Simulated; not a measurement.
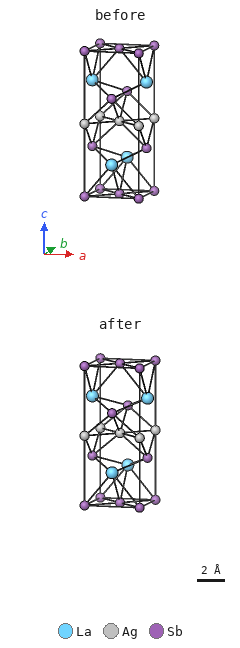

The structure of solid LaAgSb$_{2}$ (a generated structure, set up in P4/nmm) (coarse preliminary run) before (top) and after (bottom) a relaxation, at one scale.

Style: ball-and-stick. Shown: the cell of the calculation, slightly off an axis.

Theory: DFT PBEsol, scalar-relativistic, plane waves, PAW.

Input file:
```yaml
crystal:
  lattice:
    - [4.29906174, 0.0, 0.0]
    - [0.0, 4.29906174, 0.0]
    - [0.0, 0.0, 11.20077845]
  atoms:
    - { symbol: La, position: [0.5, 0.0, 0.2246] }
    - { symbol: La, position: [0.0, 0.5, 0.7754] }
    - { symbol: Ag, position: [0.0, 0.0, 0.5] }
    - { symbol: Ag, position: [0.5, 0.5, 0.5] }
    - { symbol: Sb, position: [0.0, 0.0, 0.0] }
    - { symbol: Sb, position: [0.5, 0.5, 0.0] }
    - { symbol: Sb, position: [0.5, 0.0, 0.6793] }
    - { symbol: Sb, position: [0.0, 0.5, 0.3207] }
basis:
  ecutwfc: 420
kpoints:
  mp_grid: { grid: [6, 6, 2] }
hamiltonian:
  xc: pbesol
scf:
  occupations: { method: gaussian, width: 0.1 }
output:
  forces: true
  stress: true
  eigenvalues: true
relax:
  adjacent_minimum: "off"
  f_tol: 0.05
  max_steps: 80
  cell: { stress_tol: 0.5 }
```

Run as
```bash
dft run input.yaml --threads 8 --pin off --max-ram 14336MiB --backend cpu --events-out ev --progress --plain --runs-dir out
```

What changed between the two?

Answer. The largest moves relative to the cell, 0.19 Å, are those of La1 and La2. La1 goes along +c. Largest moves by element: La 0.19 Å, Sb 0.10 Å. Ag stays in place. The drawn cell changes as follows: a = b 4.299 → 4.372 Å (+1.7 %), c 11.201 → 10.739 Å (−4.1 %); the volume changes by −0.8 %. Some distances before and after: Ag3–Sb7 2.942 → 2.849 Å, La1–Sb5 3.309 → 3.400 Å, Sb5–Sb6 3.040 → 3.092 Å, Ag3–Ag4 3.040 → 3.092 Å. The space group stays P4/nmm (No. 129). Over 2 accepted moves (3 points after the start) the energy falls by 0.287 eV per cell of the calculation. Largest force component: 0.84 eV/Å at the start, 0.046 eV/Å at the end. Pressure: −0.40 GPa at the start and −0.32 GPa at the end. The SCF was repeated once at an unchanged geometry on a basis and grid sized afresh for the cell, which shifted the energy by 0.4 meV per cell of the calculation at most.

Run time: the PBEsol cell relaxation behind this (8 atoms in its input) took 12 s of wall time on 8 threads of Arm Neoverse V1, with a peak memory of 1.1 GiB. The host was shared, and the program was a development build.
